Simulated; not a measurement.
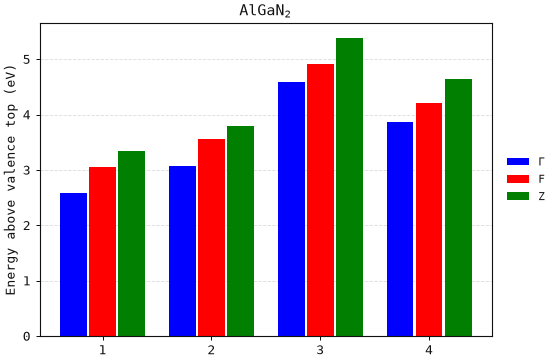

Lowest conduction level at each named k point, counted from the valence-band top at Γ, by several methods on one cell of AlGaN₂ (ordered alloy on zincblende lattice), space group R3m (No. 160), 8 atoms in the primitive cell, relaxed with r2SCAN; a = 3.135 Å, c = 30.732 Å (hexagonal axes). All runs are without spin-orbit coupling and carry no moments. In reduced coordinates of the cell that was run, F is (0.5, 0.5, 0) and Z is (0.5, 0.5, 0.5). The cell is at 5 GPa in PBE.

> Which column is which method? They are PBE0, HSE06, r2SCAN and PBE.

1 is PBE; 2 is r2SCAN; 3 is PBE0; 4 is HSE06.

| method | program | Γ (eV) | F (eV) | Z (eV) |
| --- | --- | --- | --- | --- |
| PBE | unnamed code | 2.58 | 3.05 | 3.35 |
| r2SCAN | unnamed code | 3.07 | 3.56 | 3.80 |
| HSE06 | unnamed code | 3.87 | 4.20 | 4.65 |
| PBE0 | unnamed code | 4.58 | 4.92 | 5.38 |

> Does HSE06 shift these levels rigidly from PBE?

The shifts are +1.29 eV at Γ, +1.15 eV at F and +1.30 eV at Z, and at points that aren't plotted +1.19 eV (L), +1.33 eV (B) and +1.32 eV (Q): over the named points that both runs hold, a spread of 0.18 eV on a mean of 1.26 eV, so one shift describes them well.

Settings. PBE: built-in PAW set, 10×10×10 k mesh, 420 eV cutoff, Fermi-Dirac smearing of 0.02 eV. r2SCAN: built-in PAW set, 10×10×10 k mesh, 500 eV cutoff, fixed occupations. HSE06: built-in PAW set, 6×6×6 k mesh, 420 eV cutoff, fixed occupations. PBE0: built-in PAW set, 6×6×6 k mesh, 420 eV cutoff, fixed occupations.

The cell was built by a generator and needn't be a form met in nature. r2SCAN, HSE06 and PBE0: the PAW data sets were made with another functional. LDA, GGA and most meta-GGA functionals understate gaps. HSE06 and PBE0: the k mesh is thin for exact exchange. In reduced coordinates of the cell that was run, L is (0.5, 0, 0), B is (0.828, 0.5, 0.172) and Q is (0.664, 0.336, 0).

Wall times with 8 atoms in the input: PBE band structure, 7.3 s; r2SCAN single point, 9.7 s; HSE06 single point, 2.7 min; PBE0 single point, 2.8 min. They ran on 4 threads of AMD EPYC 9R14 (Zen 4). Launch command: `dft run input.yaml --threads 4 --pin off --max-ram 6451MiB --backend cpu --events-out ev --progress --plain --runs-dir out`. Each time covers all that its run computed. The hosts were shared, and the program was a development build.
